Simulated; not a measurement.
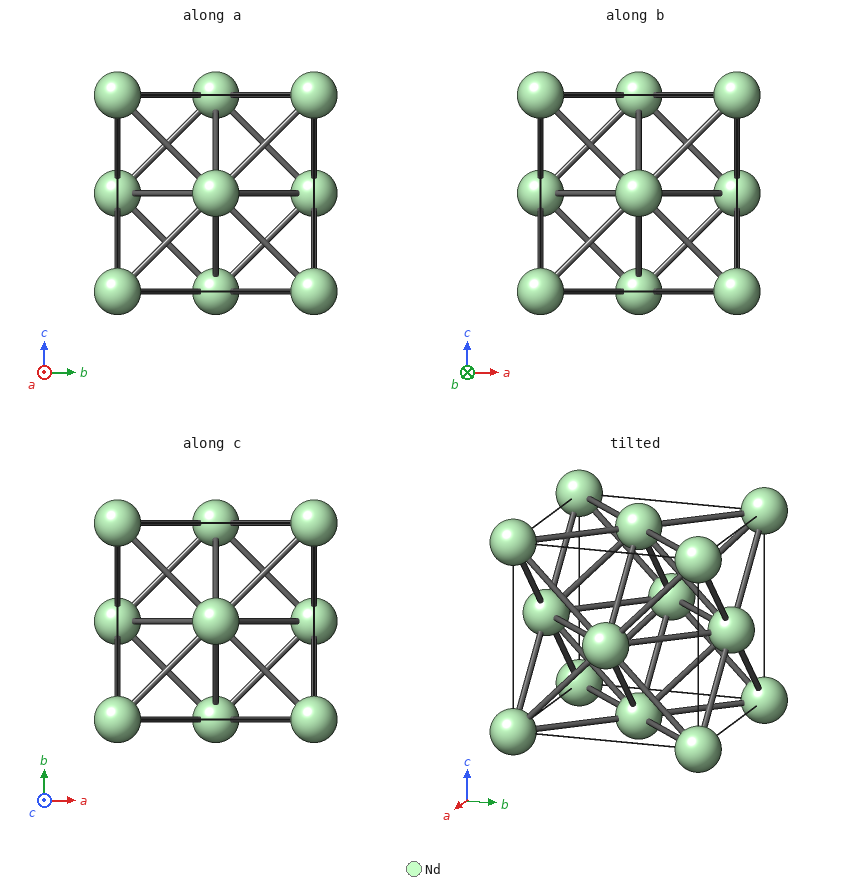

We look at a ball-and-stick model of the crystal along the a axis, along the b axis, along the c axis and slightly off an axis. The edges of the conventional unit cell are marked.

Lattice parameters: a = 5.251 Å, b = 5.251 Å, c = 5.251 Å, α = 90.00°, β = 90.00°, γ = 90.00°. Put a along x and b in the xy plane.

Convert the drawing into a POSCAR file.

Answer.
```
Nd
1.0
     5.251    0.000    0.000
     0.000    5.251    0.000
     0.000    0.000    5.251
Nd
4
Direct
  0.0000 0.0000 0.0000
  0.0000 0.5000 0.5000
  0.5000 0.0000 0.5000
  0.5000 0.5000 0.0000
```

The structure comes from a structure type filled with this element by a generator (whether the element takes this form wasn't checked). Earlier steps of the study may have refined or changed the cell and positions. It was the input of a calculation with the program.

Run time: the PBE single point behind this needed 9.8 s of wall time on 2 threads (processor not recorded). The program was a development build.
